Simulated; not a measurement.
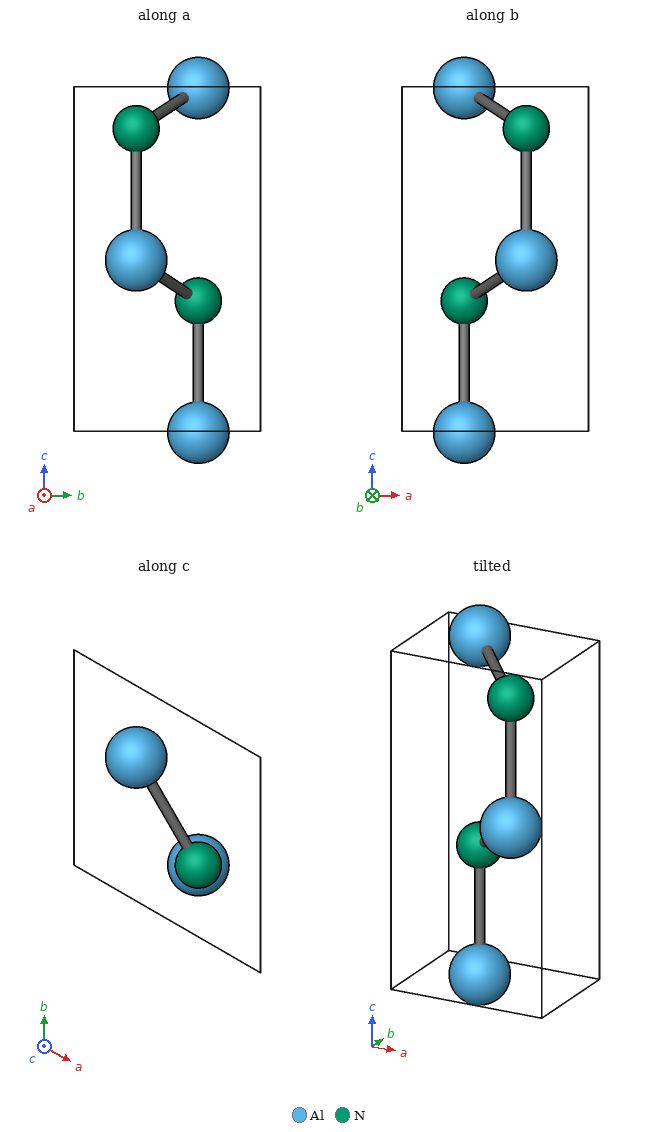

We look at a ball-and-stick model of the crystal along the a axis, along the b axis, along the c axis and slightly off an axis. The wireframe shows the conventional unit cell.

Lattice parameters: a = 3.1138 Å, b = 3.1138 Å, c = 4.9837 Å, α = 90.000°, β = 90.000°, γ = 120.000°.

Convert the drawing into a CIF in P1 with every atom of the cell, with free fractional coordinates to two decimals.

Answer.
```cif
data_structure
_symmetry_space_group_name_H-M 'P 1'
_symmetry_Int_Tables_number 1
_cell_length_a 3.1138
_cell_length_b 3.1138
_cell_length_c 4.9837
_cell_angle_alpha 90.000
_cell_angle_beta 90.000
_cell_angle_gamma 120.000
_cell_volume 41.85
loop_
_atom_site_label
_atom_site_type_symbol
_atom_site_fract_x
_atom_site_fract_y
_atom_site_fract_z
_atom_site_occupancy
Al1 Al 0.3333 0.6667 0.00 1
Al2 Al 0.6667 0.3333 0.50 1
N1 N 0.3333 0.6667 0.38 1
N2 N 0.6667 0.3333 0.88 1
```

The model was built from a structure type filled with these elements by a generator (whether the compound takes this form wasn't checked). Earlier steps of the study may have refined or changed the cell and positions. The program was used for an electronic-structure calculation on it.

The PBEsol phonon run behind this took 18 s on 4 threads of Intel Xeon Platinum 8259CL (Skylake/Cascade Lake), with a peak memory of 0.6 GiB. The command was `dft run input.yaml --threads 4 --pin off --max-ram 7372MiB --backend cpu --events-out ev --progress --plain --runs-dir out`. The host was shared, and the program was a development build.
